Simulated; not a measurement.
Single-point calculation of RbNdO2 (part 3 of 3)

The same run, continued: RbNdO2 (4 atoms in the cell); DFT PBEsol+U by linear response, scalar-relativistic, plane waves, PAW; cutoff 420 eV, 6×6×6 k-mesh, Gaussian smearing of 0.05 eV, collinear spins. The run did not end well. It belongs to a series of runs on one base structure; here: U by self-consistent.

Geometry of the input (Å; fractional positions):
```
1.8193  1.0504  6.5243
-1.8193  1.0504  6.5243
0.0000  -2.1008  6.5243
Rb 0.5000  0.5000  0.5000
Nd 0.0000  0.0000  0.0000
O  0.2726  0.2726  0.2726
O  0.7274  0.7274  0.7274
```

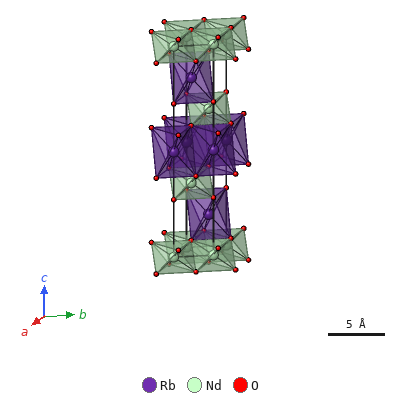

Fig. 1: The structure as given in the input (polyhedral view of the cell 3 times as large as that of the calculation, set on its symmetry axes, seen slightly off an axis; polyhedra are completed across the faces of the cell).

**The program's output, continued**
```
SCF iter  53: F=—  HF=-11578.629480 eV  |F-HF|=—  |Δ(HF+E_count)|=   4.52e-7  Δρ=6.63e-6 (↑6.63e-6 ↓6.99e-7)  dr2=7.72e-9  dr2_m=7.59e-9  M=3.000 μB ∫|m|=3.137 μB  β_m=1.00  ethr=3.19e-12  ⟨swp⟩=6.9  Hψ=7607  notcnv=0
SCF iter  54: F=—  HF=-11578.629480 eV  |F-HF|=—  |Δ(HF+E_count)|=   5.84e-8  Δρ=9.24e-6 (↑9.24e-6 ↓8.75e-7)  dr2=1.06e-8  dr2_m=1.48e-8  M=3.000 μB ∫|m|=3.137 μB  β_m=1.00  ethr=3.19e-12  ⟨swp⟩=7.8  Hψ=8409  notcnv=0
SCF iter  55: F=—  HF=-11578.629480 eV  |F-HF|=—  |Δ(HF+E_count)|=   6.23e-7  Δρ=3.33e-6 (↑3.33e-6 ↓1.87e-6)  dr2=1.05e-8  dr2_m=1.15e-9  M=3.000 μB ∫|m|=3.137 μB  β_m=0.97  ethr=3.19e-12  ⟨swp⟩=7.7  Hψ=8334  notcnv=0
SCF iter  56: F=—  HF=-11578.629481 eV  |F-HF|=—  |Δ(HF+E_count)|=   2.12e-7  Δρ=5.05e-6 (↑5.05e-6 ↓4.53e-6)  dr2=5.91e-8  dr2_m=3.31e-10  M=3.000 μB ∫|m|=3.137 μB  β_m=0.73  ethr=3.19e-12  ⟨swp⟩=7.1  Hψ=7910  notcnv=0
SCF iter  57: F=—  HF=-11578.629481 eV  |F-HF|=—  |Δ(HF+E_count)|=   1.39e-8  Δρ=8.98e-7 (↑8.98e-7 ↓2.21e-7)  dr2=4.11e-10  dr2_m=1.23e-10  M=3.000 μB ∫|m|=3.137 μB  β_m=0.87  ethr=3.19e-12  ⟨swp⟩=5.9  Hψ=6771  notcnv=0
SCF iter  58: F=—  HF=-11578.629481 eV  |F-HF|=—  |Δ(HF+E_count)|=   1.33e-8  Δρ=6.32e-7 (↑6.32e-7 ↓1.69e-7)  dr2=2.58e-10  dr2_m=6.02e-11  M=3.000 μB ∫|m|=3.137 μB  β_m=0.93  ethr=1.00e-12  ⟨swp⟩=5.8  Hψ=6592  notcnv=0
SCF iter  59: F=—  HF=-11578.629481 eV  |F-HF|=—  |Δ(HF+E_count)|=   7.27e-9  Δρ=2.35e-7 (↑2.35e-7 ↓4.46e-8)  dr2=3.11e-11  dr2_m=8.56e-12  M=3.000 μB ∫|m|=3.137 μB  β_m=0.75  ethr=1.00e-12  ⟨swp⟩=5.5  Hψ=6460  notcnv=0
SCF iter  60: F=—  HF=-11578.629481 eV  |F-HF|=—  |Δ(HF+E_count)|=  5.71e-10  Δρ=6.67e-8 (↑6.67e-8 ↓2.40e-8)  dr2=3.52e-12  dr2_m=7.07e-13  M=3.000 μB ∫|m|=3.137 μB  β_m=0.88  ethr=1.00e-12  ⟨swp⟩=4.7  Hψ=4808  notcnv=0
SCF iter  61: F=—  HF=-11578.629481 eV  |F-HF|=—  |Δ(HF+E_count)|=  2.73e-11  Δρ=6.04e-8 (↑6.04e-8 ↓1.03e-8)  dr2=7.49e-13  dr2_m=6.26e-13  M=3.000 μB ∫|m|=3.137 μB  β_m=0.94  ethr=1.00e-12  ⟨swp⟩=2.8  Hψ=3727  notcnv=0
SCF iter  62: F=—  HF=-11578.629481 eV  |F-HF|=—  |Δ(HF+E_count)|=  6.18e-11  Δρ=6.50e-8 (↑6.50e-8 ↓3.21e-8)  dr2=1.37e-12  dr2_m=8.44e-13  M=3.000 μB ∫|m|=3.137 μB  β_m=0.97  ethr=1.00e-12  ⟨swp⟩=4.6  Hψ=4682  notcnv=0
SCF iter  63: F=—  HF=-11578.629481 eV  |F-HF|=—  |Δ(HF+E_count)|=  1.07e-10  Δρ=5.72e-8 (↑5.72e-8 ↓1.66e-8)  dr2=1.33e-12  dr2_m=5.88e-13  M=3.000 μB ∫|m|=3.137 μB  β_m=0.98  ethr=1.00e-12  ⟨swp⟩=3.3  Hψ=3978  notcnv=0
SCF iter  64: F=-11578.629481 eV  HF=-11578.629481 eV  |F-HF|=0.00e0  |Δ(HF+E_count)|=  4.73e-11  Δρ=1.43e-8 (↑1.22e-8 ↓1.43e-8)  dr2=4.45e-13  dr2_m=4.31e-14  M=3.000 μB ∫|m|=3.137 μB  ethr=1.00e-12  ⟨swp⟩=3.4  Hψ=3878  notcnv=0
SCF 1 converged in 64 iterations: F = -11578.629481 eV  dr2 = 4.45e-13
  greatest PAW one-centre occupation: 0.989 electrons in one spin orbital (limit 2), on the Nd atom at site 1 (counted from 0), in its partial waves of l = 0
NSCF: frozen V_eff on 40 k-points
NSCF: frozen V_eff on 224 k-points
DFPT response loops at q = (0, 0, -0.5) (fractional): preconditioner auto → Resta (q_TF=auto, 2.404 Å⁻¹)  ε∞=4.4 (no band partly filled); β = 1.00, the filter's whole step (`scf.mixing.beta` (0.30) is not read by the response loops at its default; to damp them type it under 1.00, their step now; it binds the ground state too); Broyden in place of MSR1
NSCF: frozen V_eff on 224 k-points
DFPT response loops at q = (0, -0.5, -0.5) (fractional): mixed as the last ones told, above
NSCF: frozen V_eff on 40 k-points
DFPT response loops at q = (0, 0, 0) (fractional): mixed as the last ones told, above
NSCF: frozen V_eff on 80 k-points
DFPT response loops at q = (-0.5, -0.5, -0.5) (fractional): mixed as the last ones told, above
LR-U cycle 1: largest |computed − input| of the U and V asked for = 3.5844 eV
LR-U cycle 2: input U_eff = [2.416] eV
Initial density: handed on by an earlier stage of this run
Initial wavefunctions: pseudopotential atomic-orbital guess (no wavefunctions were taken with the density)
iter 1 solved again at ethr=4.01e-4 eV; its pass at ethr=1.00e-1 eV (dr2=1.40e-1 eV) is discarded
SCF iter   1: F=—  HF=-11579.090514 eV  |F-HF|=—  |Δ(HF+E_count)|=         —  Δρ=7.75e-3 (↑7.75e-3 ↓4.01e-3)  dr2=1.32e-1  dr2_m=2.58e-3  M=3.000 μB ∫|m|=3.183 μB  β_m=0.30  ethr=4.01e-4  ⟨swp⟩=6.4  Hψ=13398  notcnv=0
preconditioner: auto → Resta (q_TF=auto, 2.404 Å⁻¹)  ε∞=5.5  [insulator: Δε(μ)=2.171 eV  Ē_g=11.207 eV  σ=0.050 eV  W_gap=1.00  n_scr=22 (ndim 8)  ℏωp=23.9 eV  f_vac=0.023  D(μ)=0.00/eV (n_scr^D=0)  ε∞_Penn≈5.5]
spin=Collinear: Resta preconditioning applied to the charge; magnetization (m = ρ↑ − ρ↓) channel mixes plain (no charge-response kernel on spin).
SCF iter   2: F=—  HF=-11579.064286 eV  |F-HF|=—  |Δ(HF+E_count)|=   2.62e-2  Δρ=2.31e-3 (↑2.31e-3 ↓1.73e-3)  dr2=1.53e-2  dr2_m=1.25e-4  M=3.000 μB ∫|m|=3.166 μB  β_m=0.35  ethr=3.76e-4  ⟨swp⟩=3.4  Hψ=4678  notcnv=0
SCF iter   3: F=—  HF=-11579.062067 eV  |F-HF|=—  |Δ(HF+E_count)|=   2.22e-3  Δρ=9.74e-4 (↑8.32e-4 ↓9.74e-4)  dr2=2.56e-3  dr2_m=1.65e-5  M=3.000 μB ∫|m|=3.162 μB  β_m=0.53  ethr=4.36e-5  ⟨swp⟩=4.0  Hψ=5088  notcnv=0
iter 4 solved again at ethr=7.09e-7 eV; its pass at ethr=7.32e-6 eV (dr2=2.48e-4 eV) is discarded
SCF iter   4: F=—  HF=-11579.061164 eV  |F-HF|=—  |Δ(HF+E_count)|=   9.03e-4  Δρ=2.18e-4 (↑2.07e-4 ↓2.18e-4)  dr2=2.31e-4  dr2_m=1.81e-6  M=3.000 μB ∫|m|=3.163 μB  β_m=0.60  ethr=7.09e-7  ⟨swp⟩=3.3  Hψ=8404  notcnv=0
SCF iter   5: F=—  HF=-11579.061098 eV  |F-HF|=—  |Δ(HF+E_count)|=   6.59e-5  Δρ=9.93e-5 (↑9.93e-5 ↓8.13e-5)  dr2=2.48e-5  dr2_m=4.58e-7  M=3.000 μB ∫|m|=3.163 μB  β_m=0.80  ethr=6.61e-7  ⟨swp⟩=3.2  Hψ=4122  notcnv=0
SCF iter   6: F=—  HF=-11579.061104 eV  |F-HF|=—  |Δ(HF+E_count)|=   5.85e-6  Δρ=4.12e-5 (↑4.12e-5 ↓3.33e-5)  dr2=3.63e-6  dr2_m=3.29e-8  M=3.000 μB ∫|m|=3.163 μB  β_m=0.79  ethr=7.08e-8  ⟨swp⟩=3.9  Hψ=4373  notcnv=0
SCF iter   7: F=—  HF=-11579.061104 eV  |F-HF|=—  |Δ(HF+E_count)|=   1.23e-7  Δρ=6.86e-6 (↑6.86e-6 ↓6.51e-6)  dr2=1.42e-7  dr2_m=5.15e-9  M=3.000 μB ∫|m|=3.163 μB  β_m=0.89  ethr=1.04e-8  ⟨swp⟩=3.7  Hψ=4375  notcnv=0
SCF iter   8: F=—  HF=-11579.061104 eV  |F-HF|=—  |Δ(HF+E_count)|=   1.80e-7  Δρ=2.45e-6 (↑2.37e-6 ↓2.45e-6)  dr2=1.08e-8  dr2_m=3.22e-10  M=3.000 μB ∫|m|=3.163 μB  β_m=0.95  ethr=4.07e-10  ⟨swp⟩=4.6  Hψ=5587  notcnv=0
SCF iter   9: F=—  HF=-11579.061104 eV  |F-HF|=—  |Δ(HF+E_count)|=   1.31e-8  Δρ=1.53e-6 (↑1.53e-6 ↓7.40e-7)  dr2=3.25e-9  dr2_m=2.52e-10  M=3.000 μB ∫|m|=3.163 μB  β_m=0.97  ethr=3.08e-11  ⟨swp⟩=3.6  Hψ=4558  notcnv=0
SCF iter  10: F=—  HF=-11579.061104 eV  |F-HF|=—  |Δ(HF+E_count)|=   8.98e-9  Δρ=8.86e-7 (↑8.86e-7 ↓3.26e-7)  dr2=2.18e-10  dr2_m=1.37e-10  M=3.000 μB ∫|m|=3.163 μB  β_m=0.99  ethr=9.28e-12  ⟨swp⟩=3.4  Hψ=4345  notcnv=0  defer=1
SCF iter  11: F=—  HF=-11579.061104 eV  |F-HF|=—  |Δ(HF+E_count)|=   1.20e-8  Δρ=6.01e-7 (↑6.01e-7 ↓2.17e-7)  dr2=3.00e-10  dr2_m=5.93e-11  M=3.000 μB ∫|m|=3.163 μB  β_m=0.99  ethr=1.00e-12  ⟨swp⟩=4.1  Hψ=5676  notcnv=0
SCF iter  12: F=—  HF=-11579.061104 eV  |F-HF|=—  |Δ(HF+E_count)|=   6.60e-9  Δρ=3.92e-7 (↑3.92e-7 ↓1.82e-7)  dr2=2.85e-10  dr2_m=1.12e-11  M=3.000 μB ∫|m|=3.163 μB  β_m=0.94  ethr=1.00e-12  ⟨swp⟩=4.1  Hψ=5555  notcnv=0
SCF iter  13: F=—  HF=-11579.061104 eV  |F-HF|=—  |Δ(HF+E_count)|=  1.09e-10  Δρ=6.93e-8 (↑6.93e-8 ↓6.06e-8)  dr2=2.01e-11  dr2_m=1.37e-13  M=3.000 μB ∫|m|=3.163 μB  β_m=0.97  ethr=1.00e-12  ⟨swp⟩=3.6  Hψ=4052  notcnv=0
SCF iter  14: F=-11579.061104 eV  HF=-11579.061104 eV  |F-HF|=5.46e-12  |Δ(HF+E_count)|=  1.09e-11  Δρ=2.39e-8 (↑2.30e-8 ↓2.39e-8)  dr2=2.91e-12  dr2_m=3.04e-14  M=3.000 μB ∫|m|=3.163 μB  ethr=1.00e-12  ⟨swp⟩=2.0  Hψ=3640  notcnv=0
SCF 2 converged in 14 iterations: F = -11579.061104 eV  dr2 = 2.91e-12
  greatest PAW one-centre occupation: 0.988 electrons in one spin orbital (limit 2), on the Nd atom at site 1 (counted from 0), in its partial waves of l = 0
NSCF: frozen V_eff on 40 k-points
NSCF: frozen V_eff on 224 k-points
DFPT response loops at q = (0, 0, -0.5) (fractional): preconditioner auto → Resta (q_TF=auto, 2.404 Å⁻¹)  ε∞=5.1 (no band partly filled); β = 1.00, the filter's whole step (`scf.mixing.beta` (0.30) is not read by the response loops at its default; to damp them type it under 1.00, their step now; it binds the ground state too); Broyden in place of MSR1
NSCF: frozen V_eff on 224 k-points
DFPT response loops at q = (0, -0.5, -0.5) (fractional): mixed as the last ones told, above
NSCF: frozen V_eff on 40 k-points
DFPT response loops at q = (0, 0, 0) (fractional): mixed as the last ones told, above
NSCF: frozen V_eff on 80 k-points
DFPT response loops at q = (-0.5, -0.5, -0.5) (fractional): mixed as the last ones told, above
LR-U cycle 2: largest |computed − input| of the U and V asked for = 1.1291 eV
LR-U cycle 3: input U_eff = [3.545] eV
iter 1 solved again at ethr=8.88e-5 eV; its pass at ethr=1.00e-1 eV (dr2=3.11e-2 eV) is discarded
SCF iter   1: F=—  HF=-11578.908398 eV  |F-HF|=—  |Δ(HF+E_count)|=         —  Δρ=2.41e-3 (↑2.41e-3 ↓1.31e-3)  dr2=1.32e-2  dr2_m=2.25e-4  M=3.000 μB ∫|m|=3.149 μB  β_m=0.30  ethr=8.88e-5  ⟨swp⟩=9.0  Hψ=15580  notcnv=0
preconditioner: auto → Resta (q_TF=auto, 2.404 Å⁻¹)  ε∞=4.9  [insulator: Δε(μ)=2.821 eV  Ē_g=12.057 eV  σ=0.050 eV  W_gap=1.00  n_scr=22 (ndim 8)  ℏωp=23.9 eV  f_vac=0.023  D(μ)=0.00/eV (n_scr^D=0)  ε∞_Penn≈4.9]
spin=Collinear: Resta preconditioning applied to the charge; magnetization (m = ρ↑ − ρ↓) channel mixes plain (no charge-response kernel on spin).
SCF iter   2: F=—  HF=-11578.905651 eV  |F-HF|=—  |Δ(HF+E_count)|=   2.75e-3  Δρ=9.37e-4 (↑9.37e-4 ↓6.40e-4)  dr2=2.41e-3  dr2_m=2.49e-5  M=3.000 μB ∫|m|=3.152 μB  β_m=0.38  ethr=3.76e-5  ⟨swp⟩=3.1  Hψ=4539  notcnv=0
SCF iter   3: F=—  HF=-11578.905260 eV  |F-HF|=—  |Δ(HF+E_count)|=   3.91e-4  Δρ=3.25e-4 (↑2.65e-4 ↓3.25e-4)  dr2=2.52e-4  dr2_m=2.90e-6  M=3.000 μB ∫|m|=3.153 μB  β_m=0.53  ethr=6.88e-6  ⟨swp⟩=3.9  Hψ=4897  notcnv=0
SCF iter   4: F=—  HF=-11578.905178 eV  |F-HF|=—  |Δ(HF+E_count)|=   8.21e-5  Δρ=9.05e-5 (↑9.05e-5 ↓9.03e-5)  dr2=3.59e-5  dr2_m=4.07e-7  M=3.000 μB ∫|m|=3.152 μB  β_m=0.59  ethr=7.20e-7  ⟨swp⟩=3.1  Hψ=4169  notcnv=0
iter 5 solved again at ethr=6.95e-9 eV; its pass at ethr=1.02e-7 eV (dr2=2.43e-6 eV) is discarded
SCF iter   5: F=—  HF=-11578.905170 eV  |F-HF|=—  |Δ(HF+E_count)|=   7.61e-6  Δρ=3.71e-5 (↑3.71e-5 ↓3.06e-5)  dr2=2.43e-6  dr2_m=1.16e-7  M=3.000 μB ∫|m|=3.152 μB  β_m=0.80  ethr=6.95e-9  ⟨swp⟩=4.0  Hψ=8713  notcnv=0
SCF iter   6: F=—  HF=-11578.905171 eV  |F-HF|=—  |Δ(HF+E_count)|=   7.47e-7  Δρ=9.58e-6 (↑9.58e-6 ↓6.12e-6)  dr2=3.46e-7  dr2_m=1.18e-8  M=3.000 μB ∫|m|=3.152 μB  β_m=0.90  ethr=6.94e-9  ⟨swp⟩=3.0  Hψ=4048  notcnv=0
SCF iter   7: F=—  HF=-11578.905171 eV  |F-HF|=—  |Δ(HF+E_count)|=   3.15e-9  Δρ=4.21e-6 (↑4.21e-6 ↓3.36e-6)  dr2=5.81e-8  dr2_m=1.13e-9  M=3.000 μB ∫|m|=3.152 μB  β_m=0.95  ethr=9.89e-10  ⟨swp⟩=3.5  Hψ=4232  notcnv=0
SCF iter   8: F=—  HF=-11578.905171 eV  |F-HF|=—  |Δ(HF+E_count)|=   3.26e-8  Δρ=2.29e-6 (↑2.29e-6 ↓9.87e-7)  dr2=4.98e-9  dr2_m=6.91e-10  M=3.000 μB ∫|m|=3.152 μB  β_m=0.97  ethr=1.66e-10  ⟨swp⟩=3.9  Hψ=4574  notcnv=0
SCF iter   9: F=—  HF=-11578.905171 eV  |F-HF|=—  |Δ(HF+E_count)|=   4.24e-8  Δρ=1.88e-6 (↑1.88e-6 ↓7.20e-7)  dr2=3.70e-9  dr2_m=5.17e-10  M=3.000 μB ∫|m|=3.152 μB  β_m=0.99  ethr=1.42e-11  ⟨swp⟩=4.0  Hψ=5030  notcnv=0
SCF iter  10: F=—  HF=-11578.905171 eV  |F-HF|=—  |Δ(HF+E_count)|=   6.61e-8  Δρ=1.18e-6 (↑1.18e-6 ↓7.30e-7)  dr2=1.18e-9  dr2_m=2.76e-10  M=3.000 μB ∫|m|=3.152 μB  β_m=0.99  ethr=1.06e-11  ⟨swp⟩=4.0  Hψ=5050  notcnv=0
SCF iter  11: F=—  HF=-11578.905171 eV  |F-HF|=—  |Δ(HF+E_count)|=   5.91e-8  Δρ=8.66e-7 (↑8.66e-7 ↓5.66e-7)  dr2=1.58e-9  dr2_m=2.95e-11  M=3.000 μB ∫|m|=3.152 μB  β_m=1.00  ethr=3.38e-12  ⟨swp⟩=5.1  Hψ=6045  notcnv=0
SCF iter  12: F=—  HF=-11578.905171 eV  |F-HF|=—  |Δ(HF+E_count)|=   1.10e-9  Δρ=3.08e-7 (↑2.68e-7 ↓3.08e-7)  dr2=2.57e-10  dr2_m=5.65e-13  M=3.000 μB ∫|m|=3.152 μB  β_m=0.97  ethr=3.38e-12  ⟨swp⟩=4.1  Hψ=4821  notcnv=0
SCF iter  13: F=-11578.905171 eV  HF=-11578.905171 eV  |F-HF|=5.46e-12  |Δ(HF+E_count)|=  1.09e-11  Δρ=5.70e-8 (↑4.40e-8 ↓5.70e-8)  dr2=9.71e-12  dr2_m=8.82e-14  M=3.000 μB ∫|m|=3.152 μB  ethr=1.00e-12  ⟨swp⟩=3.0  Hψ=3887  notcnv=0
SCF 3 converged in 13 iterations: F = -11578.905171 eV  dr2 = 9.71e-12
NSCF: frozen V_eff on 40 k-points
NSCF: frozen V_eff on 224 k-points
DFPT response loops at q = (0, 0, -0.5) (fractional): preconditioner auto → Resta (q_TF=auto, 2.404 Å⁻¹)  ε∞=4.6 (no band partly filled); β = 1.00, the filter's whole step (`scf.mixing.beta` (0.30) is not read by the response loops at its default; to damp them type it under 1.00, their step now; it binds the ground state too); Broyden in place of MSR1
NSCF: frozen V_eff on 224 k-points
DFPT response loops at q = (0, -0.5, -0.5) (fractional): mixed as the last ones told, above
NSCF: frozen V_eff on 40 k-points
DFPT response loops at q = (0, 0, 0) (fractional): mixed as the last ones told, above
NSCF: frozen V_eff on 80 k-points
DFPT response loops at q = (-0.5, -0.5, -0.5) (fractional): mixed as the last ones told, above
LR-U cycle 3: largest |computed − input| of the U and V asked for = 0.3571 eV
LR-U cycle 4: input U_eff = [3.188] eV
iter 1 solved again at ethr=4.49e-5 eV; its pass at ethr=1.00e-1 eV (dr2=1.57e-2 eV) is discarded
SCF iter   1: F=—  HF=-11578.952547 eV  |F-HF|=—  |Δ(HF+E_count)|=         —  Δρ=7.63e-4 (↑7.63e-4 ↓4.08e-4)  dr2=1.31e-3  dr2_m=2.33e-5  M=3.000 μB ∫|m|=3.156 μB  β_m=0.30  ethr=4.49e-5  ⟨swp⟩=9.1  Hψ=16058  notcnv=0
preconditioner: auto → Resta (q_TF=auto, 2.404 Å⁻¹)  ε∞=5.1  [insulator: Δε(μ)=2.810 eV  Ē_g=11.786 eV  σ=0.050 eV  W_gap=1.00  n_scr=22 (ndim 8)  ℏωp=23.9 eV  f_vac=0.023  D(μ)=0.00/eV (n_scr^D=0)  ε∞_Penn≈5.1]
spin=Collinear: Resta preconditioning applied to the charge; magnetization (m = ρ↑ − ρ↓) channel mixes plain (no charge-response kernel on spin).
SCF iter   2: F=—  HF=-11578.952298 eV  |F-HF|=—  |Δ(HF+E_count)|=   2.49e-4  Δρ=2.77e-4 (↑2.77e-4 ↓1.93e-4)  dr2=2.12e-4  dr2_m=2.03e-6  M=3.000 μB ∫|m|=3.155 μB  β_m=0.37  ethr=3.76e-6  ⟨swp⟩=3.0  Hψ=4303  notcnv=0  defer=1
SCF iter   3: F=—  HF=-11578.952264 eV  |F-HF|=—  |Δ(HF+E_count)|=   3.44e-5  Δρ=9.73e-5 (↑8.43e-5 ↓9.73e-5)  dr2=2.69e-5  dr2_m=2.08e-7  M=3.000 μB ∫|m|=3.155 μB  β_m=0.52  ethr=6.07e-7  ⟨swp⟩=3.6  Hψ=4206  notcnv=0  defer=1
iter 4 solved again at ethr=7.16e-9 eV; its pass at ethr=7.68e-8 eV (dr2=2.51e-6 eV) is discarded
SCF iter   4: F=—  HF=-11578.952256 eV  |F-HF|=—  |Δ(HF+E_count)|=   7.30e-6  Δρ=3.27e-5 (↑2.37e-5 ↓3.27e-5)  dr2=2.32e-6  dr2_m=5.19e-8  M=3.000 μB ∫|m|=3.155 μB  β_m=0.57  ethr=7.16e-9  ⟨swp⟩=3.9  Hψ=8485  notcnv=0
SCF iter   5: F=—  HF=-11578.952256 eV  |F-HF|=—  |Δ(HF+E_count)|=   7.72e-7  Δρ=1.11e-5 (↑1.11e-5 ↓8.39e-6)  dr2=2.30e-7  dr2_m=9.95e-9  M=3.000 μB ∫|m|=3.155 μB  β_m=0.78  ethr=6.64e-9  ⟨swp⟩=3.0  Hψ=4177  notcnv=0
SCF iter   6: F=—  HF=-11578.952256 eV  |F-HF|=—  |Δ(HF+E_count)|=   1.19e-7  Δρ=6.06e-6 (↑5.45e-6 ↓6.06e-6)  dr2=1.18e-7  dr2_m=1.67e-10  M=3.000 μB ∫|m|=3.155 μB  β_m=0.74  ethr=6.56e-10  ⟨swp⟩=4.4  Hψ=4976  notcnv=0
SCF iter   7: F=—  HF=-11578.952256 eV  |F-HF|=—  |Δ(HF+E_count)|=   2.05e-8  Δρ=1.69e-6 (↑1.14e-6 ↓1.69e-6)  dr2=6.37e-9  dr2_m=1.81e-10  M=3.000 μB ∫|m|=3.155 μB  β_m=0.87  ethr=3.38e-10  ⟨swp⟩=3.0  Hψ=3872  notcnv=0
SCF iter   8: F=—  HF=-11578.952256 eV  |F-HF|=—  |Δ(HF+E_count)|=   4.07e-9  Δρ=9.03e-7 (↑9.03e-7 ↓5.62e-7)  dr2=1.56e-9  dr2_m=3.89e-11  M=3.000 μB ∫|m|=3.155 μB  β_m=0.93  ethr=1.82e-11  ⟨swp⟩=4.5  Hψ=5072  notcnv=0
SCF iter   9: F=—  HF=-11578.952256 eV  |F-HF|=—  |Δ(HF+E_count)|=   1.14e-9  Δρ=3.35e-7 (↑3.35e-7 ↓1.20e-7)  dr2=2.60e-11  dr2_m=2.02e-11  M=3.000 μB ∫|m|=3.155 μB  β_m=0.97  ethr=4.47e-12  ⟨swp⟩=3.1  Hψ=4163  notcnv=0
SCF iter  10: F=—  HF=-11578.952256 eV  |F-HF|=—  |Δ(HF+E_count)|=   1.35e-9  Δρ=2.90e-7 (↑2.90e-7 ↓9.53e-8)  dr2=2.32e-11  dr2_m=1.44e-11  M=3.000 μB ∫|m|=3.155 μB  β_m=0.98  ethr=1.00e-12  ⟨swp⟩=3.1  Hψ=3833  notcnv=0
SCF iter  11: F=—  HF=-11578.952256 eV  |F-HF|=—  |Δ(HF+E_count)|=   2.60e-9  Δρ=1.40e-7 (↑1.39e-7 ↓1.40e-7)  dr2=6.62e-11  dr2_m=1.70e-12  M=3.000 μB ∫|m|=3.155 μB  β_m=0.99  ethr=1.00e-12  ⟨swp⟩=4.0  Hψ=4816  notcnv=0
SCF iter  12: F=—  HF=-11578.952256 eV  |F-HF|=—  |Δ(HF+E_count)|=  2.36e-10  Δρ=7.78e-8 (↑7.78e-8 ↓7.62e-8)  dr2=1.96e-11  dr2_m=1.27e-13  M=3.000 μB ∫|m|=3.155 μB  β_m=0.97  ethr=1.00e-12  ⟨swp⟩=3.0  Hψ=3784  notcnv=0
SCF iter  13: F=-11578.952256 eV  HF=-11578.952256 eV  |F-HF|=1.82e-12  |Δ(HF+E_count)|=  7.28e-12  Δρ=2.26e-8 (↑2.26e-8 ↓1.42e-8)  dr2=1.29e-12  dr2_m=4.87e-14  M=3.000 μB ∫|m|=3.155 μB  ethr=1.00e-12  ⟨swp⟩=2.0  Hψ=3640  notcnv=0
SCF 4 converged in 13 iterations: F = -11578.952256 eV  dr2 = 1.29e-12
NSCF: frozen V_eff on 40 k-points
NSCF: frozen V_eff on 224 k-points
DFPT response loops at q = (0, 0, -0.5) (fractional): mixed as the last ones told, above
NSCF: frozen V_eff on 224 k-points
DFPT response loops at q = (0, -0.5, -0.5) (fractional): mixed as the last ones told, above
```

**Outcome**

| quantity | value |
| --- | --- |
| outcome | stopped at the time limit |
| space group (tolerance 0.01 Å) | R-3m (166) |
| hardware | 4 threads of Arm Neoverse V2, 24 GiB of memory available, shared host |
| wall time | 3.6 min (CPU time 14 min) |
| peak memory | 0.84 GiB |

The run was cut off by its time limit, so the output is incomplete. Warnings of the run: the SCF threshold is looser than advised for the printed stress.
